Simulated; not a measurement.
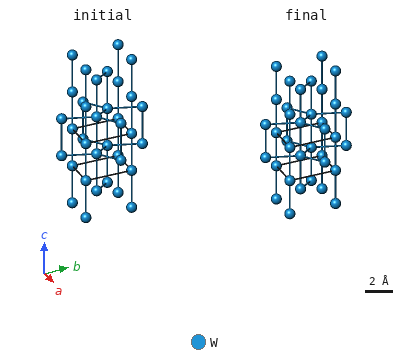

The structure of solid W (built on the omega_191 type) (coarse preliminary run) before (left) and after (right) a relaxation, at one scale.

A ball-and-stick model of the cell of the calculation, repeated 1 × 1 × 2 with one cell outlined, seen slightly off an axis.

Case: omega type (P6/mmm, No. 191).

Computed with DFT PBE, scalar-relativistic, plane waves, PAW. (plane-wave cutoff 420 eV; k-point mesh 6 × 6 × 6; occupations gaussian; smearing width 0.1 eV; no spin polarisation; cell and atoms relaxed; force threshold 0.04 eV/Å; at most 70 steps)

### What changed between the two?

Over 4 accepted moves (5 points after the start) the energy falls by 0.947 eV per cell of the calculation. All forces vanish by symmetry, so only the cell relaxes. The pressure goes from −23.84 to −0.10 GPa. At 1 point the geometry stayed and the basis and grid were re-selected for the new cell (energy shift of 1.7 meV per cell of the calculation at most each time). No atom moves by more than 0.005 Å relative to the cell. The volume changes by −10.7 %, with a = b 4.712 → 4.703 Å (−0.2 %), c 2.889 → 2.590 Å (−10.3 %). Near-neighbour distances that change, for instance: W–W 2.889 → 2.590 Å, W–W 3.080 → 3.008 Å, W–W 2.720 → 2.715 Å. The space group stays P6/mmm (No. 191).

Cost: the PBE cell relaxation behind this (3 atoms in its input) took 4.8 s (wall time) on one thread (processor not recorded). The program was a development build.
